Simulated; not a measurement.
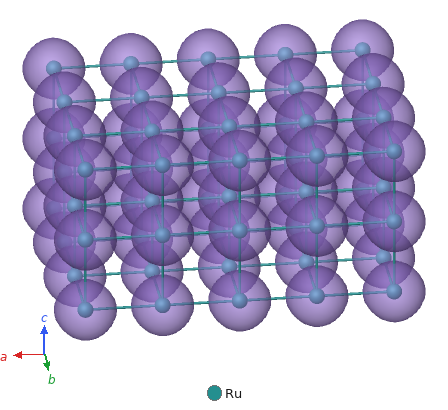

*Ru. Isosurface of the valence electron density at 1 e/Å³ (purple), seen at an oblique angle. Sticks mark near contacts.*

Space group Pm-3m; set up as Ru, simple cubic; a generated structure, not necessarily the stable one; changed on purpose from its base cell (volume × 0.88); computed pressure about 43 GPa in this cell; computed without spin polarisation.

Computed with an electronic-structure code, DFT, PBEsol, plane waves (420 eV) with PAW, scalar-relativistic.

Which contacts does the surface bridge?

Answer. At this value the density breaks into separate islands; it holds about 75 % of the electrons treated as valence (semicore included). It bridges none of the near contacts. It is pinched off along the shortest Ru–Ru (2.38 Å) contacts. On the grid the lowest density along these lines, outside the cores, is 0.67 e/Å³ (Ru–Ru, 2.38 Å).

Does the calculation make it a metal, or give it a gap?

Answer. It has no gap at the Fermi level in this calculation.

The PBEsol equation of state behind this needed 1.1 s of wall time on 2 threads of Arm Neoverse V1. The host was shared, and the program was a development build.
